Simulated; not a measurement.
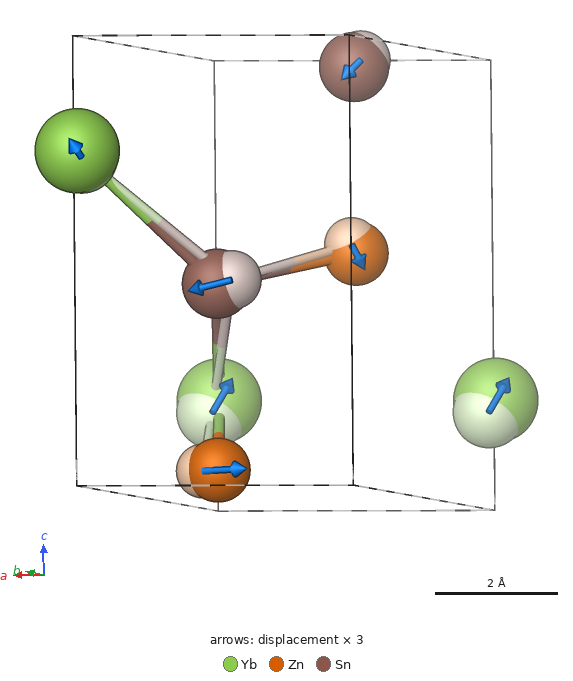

This is a relaxation of solid YbZnSn (a generated structure, set up in P1). The starting structure is drawn faded, the final one solid; blue arrows show the displacements, 3 times their true length.

Style: ball-and-stick. Shown: the cell of the calculation, reduced to other axes, from a free direction. Lengths and directions refer to the drawn axes.

The start is a distorted structure.

These are results of an electronic-structure code, DFT, PAW plane waves, PBE+U, not measurements.

Input file:
```yaml
crystal:
  lattice:
    - [2.256593, 3.979472, 0.033012]
    - [-2.303549, 4.006582, 0.01183]
    - [0.034064, 0.041633, 7.454538]
  atoms:
    - { symbol: Yb, position: [0.039316, 0.003583, 0.216101] }
    - { symbol: Yb, position: [0.964414, 0.022027, 0.730234] }
    - { symbol: Zn, position: [0.364555, 0.273774, 0.052779] }
    - { symbol: Zn, position: [0.682999, 0.672698, 0.570842] }
    - { symbol: Sn, position: [0.283431, 0.412259, 0.473731] }
    - { symbol: Sn, position: [0.628915, 0.696926, 0.982215] }
kpoints:
  mp_grid: { grid: [5, 5, 3], shift: [0.0, 0.5, 0.0] }
magnetization:
  spin_polarized: true
scf:
  occupations: { method: fermi_dirac }
  lower_state_search: "off"
hamiltonian:
  pseudopotentials: { kind: paw }
  xc: pbe
  hubbard:
    projectors: all-electron-ortho-atomic
    sites: [{ species: Yb, l: f, u_eff: 5.78 }]
basis:
  ecutwfc: 420
  fft_grid_basis: typed
relax:
  max_steps: 40
output:
  forces: true
  stress: true
  eigenvalues: true
  bader: false
  populations: true
  elf: true
  write_potential: true
  volumetric_format: npy
  dos:
    e_range: [-12, 8]
    de: 0.05
    projected: { site_lists: { Sn: [Sn], Yb: [Yb], Zn: [Zn] } }
checkpoint:
  read: saved_state
```

Launched with:
```bash
dft run input.yaml --threads 2 --pin off --max-ram 4096MiB --backend cpu --events-out ev --progress --plain --runs-dir out
```

What did the optimiser do to the structure, and how much energy did it gain?

Zn3 moves most: 0.29 Å along [−2 1 0]. Largest moves by element: Zn 0.29 Å, Yb 0.27 Å, Sn 0.27 Å. The lattice vectors keep their values. Among the contacts that change: Yb1–Sn6 2.886 → 3.310 Å, Yb1–Sn5 3.524 → 3.102 Å, Zn3–Sn6 2.359 → 2.728 Å, Yb1–Zn3 2.660 → 3.003 Å. Among the angles between lasting bonds that change: Yb1–Zn3–Sn6 57.4° → 70.3°, Sn6–Zn3–Sn6 126.2° → 115.8°, Yb1–Zn3–Yb1 108.9° → 99.0°. The space group stays P1 (No. 1). Over 4 accepted moves (5 points after the start) the energy falls by 222 meV per atom. The largest force component goes from 3.1 to 0.0035 eV/Å. 1 step only repeated the SCF at the same geometry.

Timing: the run behind this (6 atoms in its input) took 2.6 min on 2 threads of Arm Neoverse V2, with a peak memory of 0.87 GiB. The host was shared, so the time is rough. The program was a development build.
